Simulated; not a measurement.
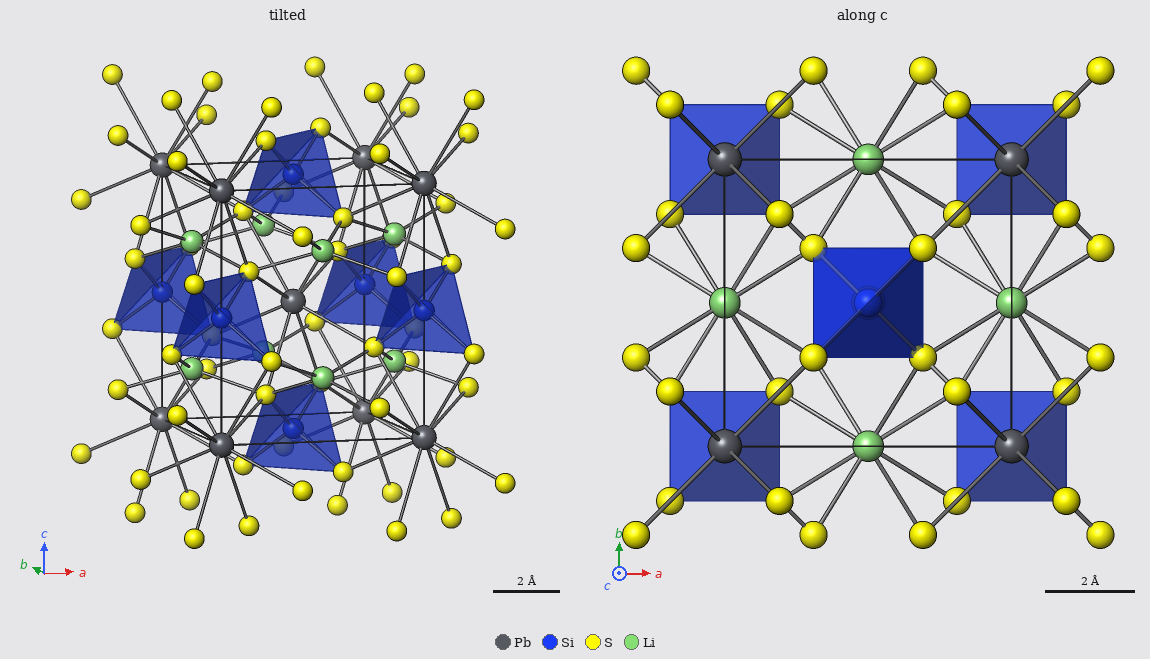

View slightly off an axis and along the c axis, drawn as a polyhedral model. One conventional unit cell is outlined, and atoms on its boundary appear in each equivalent place. Some neighbours outside the box are added. Cell: a = 6.49 Å, b = 6.49 Å, c = 7.88 Å, α = 90.00°, β = 90.00°, γ = 90.00°.

The cell started as a generated cell, made by putting these elements into a known structure type (the compound may or may not exist in this form). What is shown is the relaxed result from DFT, PAW plane waves, PBE.

**Describe the arrangement of the atoms.**

The solid is Li$_{2}$SiPbS$_{4}$. Symmetry: I-42m (No. 121), body-centred tetragonal lattice. Atoms per cell: 16 (4 Li, 2 Si, 2 Pb, 8 S). Taking every contact within bonding distance, one finds Li 4, Si 4, Pb 8 and S 5.

Results below were computed with DFT, PAW plane waves, PBE; the settings were 420 eV cutoff, k-points about 0.23 Å⁻¹ apart, Gaussian smearing of 0.045 eV, no spin polarisation.

**Is it conducting or gapped at this level?**

A semiconductor at this level, with a gap of 2.31 eV on the k-mesh.

**What net charge does each kind of atom have (Bader)?**

Li +0.88 e; Si +2.54 e; Pb +1.08 e; S -1.35 e.

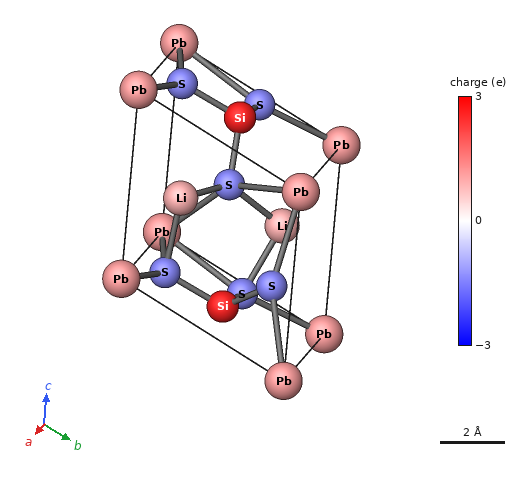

The atoms coloured by those charges. The run's cell of 8 atoms is drawn, so axes and origin can differ from the first picture.

**Does the calculation find this structure at rest?**

Yes. All forces vanish to within 0.01 eV/Å. The pressure is 0.0 GPa, close to zero.

Run time: the run behind this (8 atoms in its input) took 2 min of wall time on 2 threads of Arm Neoverse N1, with a peak memory of 0.5 GiB. Launch command: `dft run input.yaml --threads 2 --pin off --max-ram 2560MiB --backend cpu --events-out ev --progress --plain --runs-dir out`. The host was shared, and the program was a development build.
